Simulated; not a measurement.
**SrTiO$_{3}$: geometry relaxation (part 1 of 2)**

The run: geometry relaxation of SrTiO$_{3}$ (10 atoms in the cell). Method and program: DFT, PBE, plane-wave PAW, default files, scalar-relativistic, no spin polarisation.

It belongs to a series of runs on one base structure; here: z stretched by -1 %, ions relaxed. Figures and captions count atoms from 1; the log counts them from 0 in places.

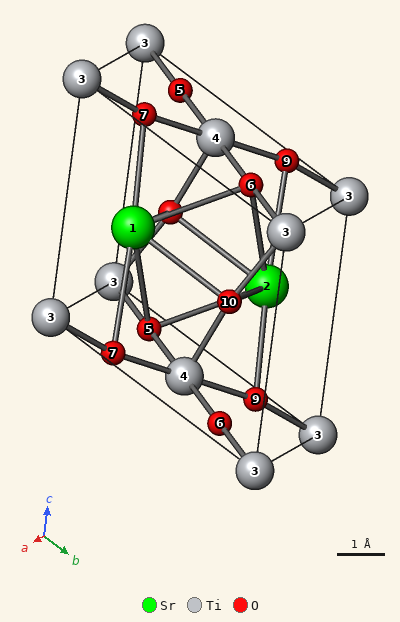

Figure 1. The starting structure (ball-and-stick view of the cell of the calculation, seen slightly off an axis; atoms are numbered from 1 in the order of the input).

**Key numbers**

| quantity | value |
| --- | --- |
| outcome | converged |
| space group (tolerance 0.01 Å) | I4/mcm (140) |
| electrons treated | 80 |
| free energy | −15508.8715 eV |
| Fermi energy | 11.139 eV |
| gap on the k-point mesh | 1.99 eV |
| pressure | 7.22 GPa |
| final volume | 117.20 Å³ |
| field gradient V_zz (10²¹ V/m²) | Sr −1.60, Sr −1.60, Ti −1.36, Ti −1.36, O 0.82, O 0.82, O 1.49, O 1.49 (the first 8 of 10 sites) |
| largest force (length of the vector) at the end | 0.002 eV/Å |
| final cell | a = 5.484 Å, b = 5.484 Å, c = 5.484 Å, α = 119.68°, β = 119.68°, γ = 90.56° |
| hardware | 4 threads of AMD EPYC (Zen 5), 64 GiB of memory available, shared host |
| wall time | 4.6 s (CPU time 15 s) |
| peak memory | 0.7 GiB |

**Remarks**

The program warns: the field gradients leave out spin–orbit coupling; the SCF threshold is looser than advised for the printed stress. The cell is under a pressure of 7.2 GPa at this level, so it is not at its volume of zero pressure.

**Input file**
```yaml
crystal:
  lattice:
    - [-2.7555, 2.7555, 3.85902]
    - [2.7555, -2.7555, 3.85902]
    - [2.7555, 2.7555, -3.85902]
  atoms:
    - { symbol: Sr, position: [0.75, 0.25, 0.5] }
    - { symbol: Sr, position: [0.25, 0.75, 0.5] }
    - { symbol: Ti, position: [0.0, 0.0, 0.0] }
    - { symbol: Ti, position: [0.5, 0.5, 0.0] }
    - { symbol: O, position: [0.25, 0.25, 0.0] }
    - { symbol: O, position: [0.75, 0.75, 0.0] }
    - { symbol: O, position: [0.7283236542, 0.2283236542, 0.9566473085] }
    - { symbol: O, position: [0.2283236542, 0.2716763458, 0.5] }
    - { symbol: O, position: [0.2716763458, 0.7716763458, 0.0433526915] }
    - { symbol: O, position: [0.7716763458, 0.7283236542, 0.5] }
kpoints:
  mp_grid: { grid: [8, 8, 8] }
scf:
  occupations: { method: fermi_dirac, width: 0.02 }
hamiltonian:
  xc: pbe
  pseudopotentials: { kind: paw }
output:
  forces: true
  stress: true
  populations: true
  efg:
    quadrupole_moments_barn: { Sr: 0.305, Ti: 0.247, O: -0.02558 }
    contact_densities: true
  write_density: true
  write_potential: true
  elf: true
  volumetric_format: npy
relax:
  f_tol: 0.02
  max_steps: 60
```

Command:
```bash
dft run input.yaml --threads 4 --pin off --max-ram 8192MiB --backend cpu --events-out ev --progress --plain --runs-dir out
```

**The program's output**
```
Warning: output.stress: scf.convergence.dr2_threshold = 1e-7 eV (the SCF's general default) is looser than the 1e-9 eV advised for a printed stress (1e-10 eV for each atom of the cell: 10). What an SCF threshold leaves in a stress goes as its square root, and in the free energy as the threshold itself, and one threshold admits the most on a small cell: of the crystals measured, under no hybrid functional and no lock of the moments, on runs that ended without the residual-converged pass, on stresses that held no estimate of that error, the worst erred by over 100 MPa in a component at 1e-7 eV an atom and by under 5 at 1e-10. Every solve of this run answers to scf.convergence.dr2_threshold, and the tensor of one is reported: a single SCF on the reported geometry and on this run's grids (its basis.xc_grid and basis.ecutrho_ratio typed), with scf.convergence.dr2_threshold at 1e-9 eV or tighter, prints it and tightens no other solve. Else set scf.convergence.dr2_threshold to 1e-9 eV or tighter. The threshold is an SCF's pass mark: one that does not reach it within its budget of iterations ends unconverged, or closes short of it on a stop that the run arms, and scf.convergence.dr2_threshold's page says what that costs each kind of run
Sr: output.efg is read without spin–orbit coupling, which moves field gradients at and beside such atoms by some per cent and up to a factor of two; PAW files take it under magnetization.noncollinear and magnetization.spin_orbit
Engine: dft, x86_64-unknown-linux-gnu
Pseudopotentials: kind: paw
Pseudopotential: Sr, paw, valence charge 10, recommended cutoff 420 eV (normal), Sr.paw
Pseudopotential: Ti, paw, valence charge 12, recommended cutoff 420 eV (normal), Ti.paw
Pseudopotential: O, paw, valence charge 6, recommended cutoff 420 eV (normal), O.paw
Functional definition: PBE
  parameter kappa = 0.804
  parameter beta = 0.06672455060314922
  exchange = pbe_x(kappa = kappa, mu = beta*pi^2/3)
  correlation = pbe_c(beta = beta)
Crystal: 10 atoms, lattice volume = 117.203 Å³
Basis set: ecut = 420 eV, 2261 PW (Γ), exchange–correlation on 80×80×80 points (8 copies of the dense FFT grid, shifted against one another)
Bands: 50, of which v1, the nominal top of the filled ones, is band 40 counted from 1 (39 counted from 0)
Symmetry: 16 space group operations
Space group: I4/mcm (ITA 140), of the structure as read, at distance tolerance 4.9e-5 Å
k-points: 59 of 512
Non-local potential: Sr, projectors of the file, l = 0: 3, l = 1: 2, l = 2: 2
Non-local potential: Ti, projectors of the file, l = 0: 3, l = 1: 2, l = 2: 3, l = 3: 1
Non-local potential: O, projectors of the file, l = 0: 2, l = 1: 2, l = 2: 1
PAW form: soft (Blöchl's): semilocal exchange-correlation on the pseudo side does not see the compensation charge
PAW one-centre angular grid: Sr, 110 points (default); XC on 64 Gauss nodes
PAW one-centre angular grid: Ti, 590 points (default); XC on 64 Gauss nodes
PAW one-centre angular grid: O, 110 points (default); XC on 64 Gauss nodes
Initial density: superposition of atomic densities (neutral atoms: chi_scale 0, normalization atom), corrected by the library's trained network
Initial wavefunctions: pseudopotential atomic-orbital guess
Functional: x = pbe(κ = 0.804, μ = 0.2195149727645171), c = pbe(β = 0.06672455060314922)
SCF iter   1: F=—  HF=-15508.869031 eV  |F-HF|=—  |Δ(HF+E_count)|=         —  Δρ=1.87e-3  dr2=2.38e-3  ethr=1.77e-3  ⟨swp⟩=8.0  Hψ=13698  notcnv=0  defer=19
preconditioner: auto → Resta (q_TF=auto, 2.560 Å⁻¹)  ε∞=5.7  [insulator: Δε(μ)=1.980 eV  Ē_g=12.232 eV  σ=0.020 eV  W_gap=1.00  n_scr=26 (ndim 8)  ℏωp=26.6 eV  f_vac=0.000  D(μ)=0.00/eV (n_scr^D=0)  ε∞_Penn≈5.7]
SCF iter   2: F=—  HF=-15508.871231 eV  |F-HF|=—  |Δ(HF+E_count)|=   2.20e-3  Δρ=8.71e-4  dr2=2.77e-4  ethr=2.97e-6  ⟨swp⟩=3.3  Hψ=6319  notcnv=0  defer=157
SCF iter   3: F=—  HF=-15508.871518 eV  |F-HF|=—  |Δ(HF+E_count)|=   2.87e-4  Δρ=1.85e-4  dr2=2.82e-5  ethr=3.47e-7  ⟨swp⟩=2.7  Hψ=4623  notcnv=0  defer=157
iter 4 did not close the SCF: its close was put off for the readings that it lacked (scf_convergence_deferred on its scf_iter line)
SCF iter   4: F=-15508.871525 eV  HF=-15508.871527 eV  |F-HF|=2.28e-6  |Δ(HF+E_count)|=   9.07e-6  Δρ=4.17e-5  dr2=3.15e-6  ethr=3.52e-8  ⟨swp⟩=2.2  Hψ=3599  notcnv=0  defer=157
iter 5 did not close the SCF: its close was put off for the readings that it lacked (scf_convergence_deferred on its scf_iter line)
SCF iter   5: F=-15508.871526 eV  HF=-15508.871526 eV  |F-HF|=6.00e-8  |Δ(HF+E_count)|=   4.54e-7  Δρ=6.67e-6  dr2=8.75e-8  ethr=3.94e-9  ⟨swp⟩=2.5  Hψ=4385  notcnv=0  defer=157
SCF iter   6: F=-15508.871526 eV  HF=-15508.871526 eV  |F-HF|=6.45e-9  |Δ(HF+E_count)|=   1.64e-8  Δρ=2.45e-6  dr2=9.87e-9  ethr=1.09e-10  ⟨swp⟩=7.2  Hψ=19763  notcnv=0
SCF 1 converged in 6 iterations: F = -15508.871526 eV  dr2 = 9.87e-9
  greatest PAW one-centre occupation: 0.999 electrons in one spin orbital (limit 2), on the Ti atom at site 3 (counted from 0), in its partial waves of l = 0
relax step   1: F+E_penalty+E_count = -15508.87152631 eV  Δ(F+E_penalty+E_count) = +0.000e0 eV  max|allowed force component| = 1.272e-3 eV/Å  Δτ_max = 0.0000 Å  (6 SCF iters, dr2 threshold 1.00e-5 eV, accepted)
Initial density: handed on by an earlier stage of this run
Initial wavefunctions: those handed on with the density
iter 1 solved again at ethr=1.30e-11 eV; its pass at ethr=3.10e-3 eV (dr2=1.04e-8 eV) is discarded
SCF iter   1: F=—  HF=-15508.871559 eV  |F-HF|=—  |Δ(HF+E_count)|=         —  Δρ=2.58e-6  dr2=1.03e-8  ethr=1.30e-11  ⟨swp⟩=1.0  Hψ=7404  notcnv=0  defer=162
preconditioner: auto → Resta (q_TF=auto, 2.560 Å⁻¹)  ε∞=5.7  [insulator: Δε(μ)=1.993 eV  Ē_g=12.248 eV  σ=0.020 eV  W_gap=1.00  n_scr=26 (ndim 8)  ℏωp=26.6 eV  f_vac=0.000  D(μ)=0.00/eV (n_scr^D=0)  ε∞_Penn≈5.7]
iter 2 did not close the SCF: its close was put off for the readings that it lacked (scf_convergence_deferred on its scf_iter line)
SCF iter   2: F=-15508.871526 eV  HF=-15508.871526 eV  |F-HF|=2.22e-9  |Δ(HF+E_count)|=   3.25e-5  Δρ=1.42e-6  dr2=3.92e-9  ethr=1.29e-11  ⟨swp⟩=2.1  Hψ=5112  notcnv=0  defer=162
iter 3 did not close the SCF: its close was put off for the readings that it lacked (scf_convergence_deferred on its scf_iter line)
SCF iter   3: F=-15508.871526 eV  HF=-15508.871526 eV  |F-HF|=1.02e-10  |Δ(HF+E_count)|=  6.97e-10  Δρ=5.00e-7  dr2=3.67e-10  ethr=4.90e-12  ⟨swp⟩=2.3  Hψ=4112  notcnv=0  defer=162
iter 4 did not close the SCF: its close was put off for the readings that it lacked (scf_convergence_deferred on its scf_iter line)
SCF iter   4: F=-15508.871526 eV  HF=-15508.871526 eV  |F-HF|=1.09e-11  |Δ(HF+E_count)|=  1.82e-11  Δρ=2.42e-7  dr2=2.39e-11  ethr=1.00e-12  ⟨swp⟩=2.3  Hψ=3837  notcnv=0  defer=162
iter 5 did not close the SCF: its close was put off for the readings that it lacked (scf_convergence_deferred on its scf_iter line)
SCF iter   5: F=-15508.871526 eV  HF=-15508.871526 eV  |F-HF|=1.82e-12  |Δ(HF+E_count)|=  1.09e-11  Δρ=8.30e-8  dr2=3.98e-12  ethr=1.00e-12  ⟨swp⟩=1.0  Hψ=2788  notcnv=0  defer=162
SCF iter   6: F=-15508.871526 eV  HF=-15508.871526 eV  |F-HF|=7.28e-12  |Δ(HF+E_count)|=    0.00e0  Δρ=1.57e-8  dr2=3.29e-13  ethr=1.00e-12  ⟨swp⟩=4.7  Hψ=12584  notcnv=0
SCF 2 converged in 6 iterations: F = -15508.871526 eV  dr2 = 3.29e-13
relax step   2: F+E_penalty+E_count = -15508.87152632 eV  Δ(F+E_penalty+E_count) = -4.218e-9 eV  max|allowed force component| = 1.262e-3 eV/Å  Δτ_max = 0.0000 Å  (6 SCF iters, accepted)
```

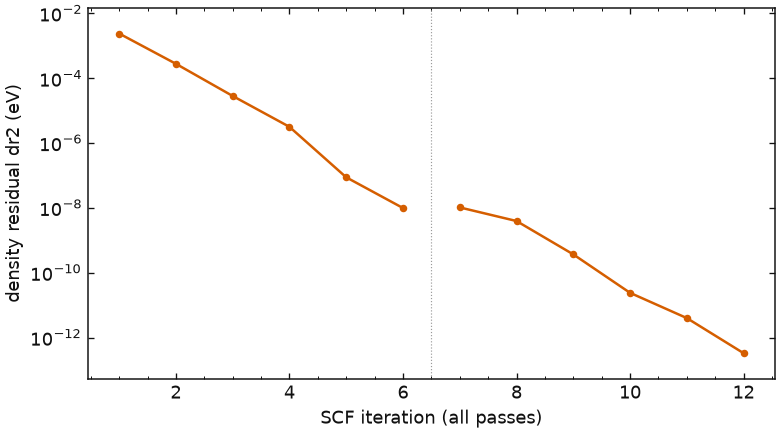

Figure 2. Convergence of the self-consistent field: density residual dr2 against the SCF iteration. The dotted lines part the SCF passes of the relaxation: geometry steps, rejected trials and re-solves on a re-selected basis. The passes take 6 and 6 iterations.

```
NSCF: frozen V_eff on 59 k-points
the band table was solved once a step of the walk had ended and its energy, with any forces and stress, was formed, with the checks that follow a solve (13316 applications of the Hamiltonian). They found nothing against the state; the energy, forces and stress were not computed again (output.eigenvalues in the input reference)
SCF converged after 6 iterations
Free energy (F): -15508.871526 eV
Harris-Foulkes:  -15508.871526 eV  (|F-HF|=7.28e-12)
Internal energy: -15508.871526 eV  (E = F + TS)
E sigma→0 (E₀):  -15508.871526 eV
Fermi energy:    11.139108 eV
--- Per-component energies (eV) ---
  E_band       = -391.975723
  E_kinetic    = 2100.780382
  E_local      = -4714.120190  (includes V_loc(G=0)·N_el)
  E_nonlocal   = 696.476877
  E_hartree    = 1650.258926
  E_xc         = -994.342979
  E_vxc        = -1146.421916  (∫ρ·V_xc dr)
  E_paw        = -8427.945208  (= ΣΔE_a)
  E_vpaw       = -629.223783  (= ΣTr[D̂ρ^β])
  E_aug_tail   = 0.015035  (compensation charges beyond the density's cutoff)
  E_ewald      = -5819.994370
  E_smearing   = -0.000000  (= −TS)
  E_closure    = -0.000000  (closes the sum)
  Σ components = -15508.871526   (vs F -15508.871526, Δ=0.00e0)
--- Forces (eV/Å), atoms counted from 1 ---
  atom   1  Sr     0.00000000     0.00000000     0.00000000
  atom   2  Sr    -0.00000000     0.00000000     0.00000000
  atom   3  Ti    -0.00000000    -0.00000000     0.00000000
  atom   4  Ti    -0.00000000     0.00000000    -0.00000000
  atom   5  O      0.00000000    -0.00000000     0.00000000
  atom   6  O      0.00000000    -0.00000000     0.00000000
  atom   7  O      0.00126231     0.00126231     0.00000000
  atom   8  O     -0.00126231     0.00126231     0.00000000
  atom   9  O     -0.00126231    -0.00126231     0.00000000
  atom  10  O      0.00126231    -0.00126231     0.00000000
  max |Σ_I F_I| component: 4.77e-18 eV/Å
--- Stress (GPa, compression-positive) ---
        5.945336       0.000000       0.000000
        0.000000       5.945336      -0.000000
       -0.000000      -0.000000       9.760999
  P = ⅓ Tr σ = 7.2172 GPa (72.172 kbar)
```
